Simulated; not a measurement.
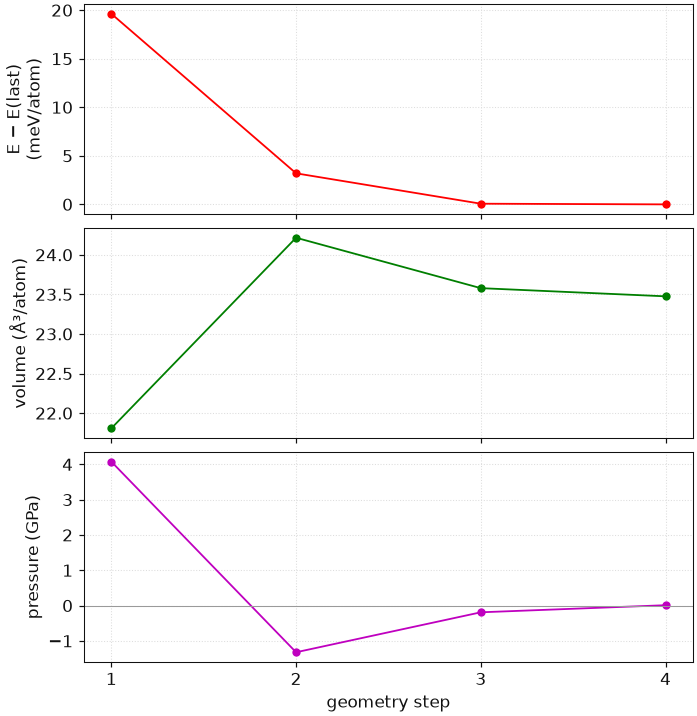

History of a geometry optimisation. Se (Pm-3n, 8 atoms in the cell); DFT, BLYP, plane waves (420 eV) with PAW, scalar-relativistic; 5×5×5 k-mesh, Fermi–Dirac smearing of 0.1 eV. Atoms and cell relax. A closing SCF on a freshly chosen basis isn't drawn.

The optimisation met its thresholds at geometry 4, counting the start as the first. The energy fell by about 20 meV/atom from the first step to the last. All forces vanish by symmetry, so only the cell moves. The volume grows from 21.8 to 23.5 Å³ per atom (+8 %), overshooting to 24.2 at step 2, as the pressure goes from 4.1 GPa to about 0 GPa.

Timing: the BLYP relaxation behind this (8 atoms in its input) needed 12 s on 4 threads of Arm Neoverse V1, with a peak memory of 0.64 GiB. The host was shared, so the time is rough. The program was a development build.
